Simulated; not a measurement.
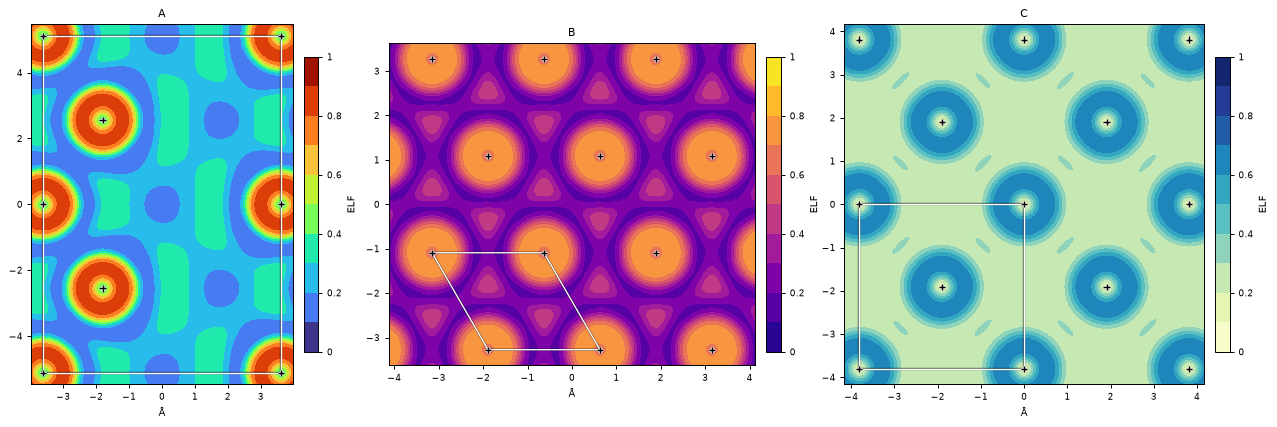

The ELF of 3 systems, each on a plane through atoms (crosses mark nuclei in the plane).

Level of theory: DFT, PBE, plane waves (420 eV) with PAW, scalar-relativistic.

System 1: Ru, the (100) plane of the conventional cell. Space group Fm-3m; set up as Ru, fcc; a generated structure, not necessarily the stable one; a base cell at its own volume; the program warned that a starting moment wasn't kept; spin-polarised, but the moments vanished.

```yaml
crystal:
  lattice:
    - [3.81131, 0.00000, 0.00000]
    - [0.00000, 3.81131, 0.00000]
    - [0.00000, 0.00000, 3.81131]
  atoms:
    - { symbol: Ru, position: [0.00000, 0.00000, 0.00000] }
    - { symbol: Ru, position: [0.50000, 0.50000, 0.00000] }
    - { symbol: Ru, position: [0.50000, 0.00000, 0.50000] }
    - { symbol: Ru, position: [0.00000, 0.50000, 0.50000] }
```

System 2: Y, the (101) plane of the conventional cell. Space group Fd-3m; set up as Y, diamond; a generated structure, not necessarily the stable one; changed on purpose from its base cell (volume × 1.08); the program warned that a starting moment wasn't kept; spin-polarised, but the moments vanished.

System 3: V, the (001) plane of the conventional cell. Space group P6₃/mmc; set up as V, dhcp; a generated structure, not necessarily the stable one; changed on purpose from its base cell (volume × 0.88); computed pressure about 29 GPa in this cell; the program warned that a starting moment wasn't kept; spin-polarised, but the moments vanished.

```cif
data_structure
_symmetry_space_group_name_H-M 'P 1'
_symmetry_Int_Tables_number 1
_cell_length_a 2.5199
_cell_length_b 2.5199
_cell_length_c 8.8638
_cell_angle_alpha 90.000
_cell_angle_beta 90.000
_cell_angle_gamma 120.000
_cell_volume 48.74
loop_
_atom_site_label
_atom_site_type_symbol
_atom_site_fract_x
_atom_site_fract_y
_atom_site_fract_z
_atom_site_occupancy
V1 V 0.00000 0.00000 0.00000 1
V2 V 0.00000 0.00000 0.50000 1
V3 V 0.33333 0.66667 0.25000 1
V4 V 0.66667 0.33333 0.75000 1
```

**Match each panel to its system.**

Panel A is system 2, Y: the plane holds Y. Y–Y (3.13 Å): the ELF is about 0.10 at the midpoint (no shared electron pair shows on this line). Panel B is system 3, V: the plane holds V. V–V (2.52 Å): the ELF is about 0.25 at the midpoint; no shared electron pair shows on this line. Panel C is system 1, Ru: the plane holds Ru. Ru–Ru (2.70 Å): the ELF is about 0.30 at the midpoint.

Time and hardware: 3 timed runs behind this (PBE equation of state) took 4.9 to 20 s of wall time each, on 2 threads of Arm Neoverse N1 or Arm Neoverse V1. Launch command: `dft run input.yaml --threads 2 --pin off --max-ram 6144MiB --backend cpu --events-out ev --progress --plain --runs-dir out`. The hosts were shared with other jobs. The program was a development build.
